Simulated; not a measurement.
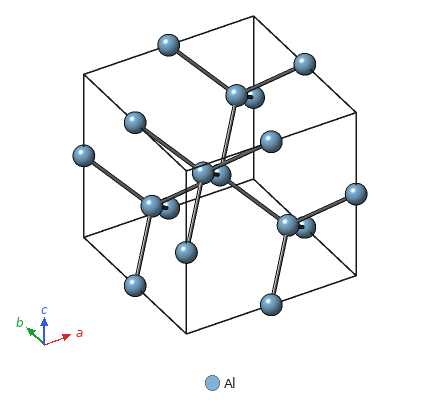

Al (Fd-3m, No. 227): the input geometry of an electronic-structure calculation (not necessarily at equilibrium); the starting structure was generated, so it need not be a known form of this composition.

```cif
data_structure
_symmetry_space_group_name_H-M 'P 1'
_symmetry_Int_Tables_number 1
_cell_length_a 6.1583
_cell_length_b 6.1583
_cell_length_c 6.1583
_cell_angle_alpha 90.000
_cell_angle_beta 90.000
_cell_angle_gamma 90.000
_cell_volume 233.55
loop_
_atom_site_label
_atom_site_type_symbol
_atom_site_fract_x
_atom_site_fract_y
_atom_site_fract_z
_atom_site_occupancy
Al1 Al 0.75000 0.75000 0.75000 1
Al2 Al 0.00000 0.50000 0.00000 1
Al3 Al 0.75000 0.25000 0.25000 1
Al4 Al 0.00000 0.00000 0.50000 1
Al5 Al 0.25000 0.75000 0.25000 1
Al6 Al 0.50000 0.50000 0.50000 1
Al7 Al 0.25000 0.25000 0.75000 1
Al8 Al 0.50000 0.00000 0.00000 1
```

Question: What will a HAADF-like image along [001] show? The image is simulated as a sum over atoms of Z^1.7, blurred by a 1.11 Å probe (no channelling). The probe carries 25 % of its weight in a tail 2.5 times as wide. Shot noise was added.

Answer: The columns repeat on a square net with a repeat of 2.18 Å (plane group p4mm). All columns are alike (Al). The shortest distance between visible columns is 2.18 Å in projection. Along the beam the structure repeats every 6.16 Å (by the cell; the image doesn't show it).

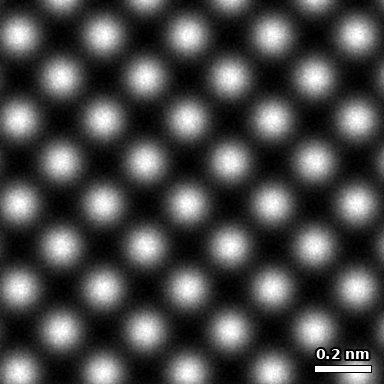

The simulated image.

Run time: the calculation behind this (2 atoms in its input) took 1.5 s of wall time on 2 threads (processor not recorded). The program was a development build.
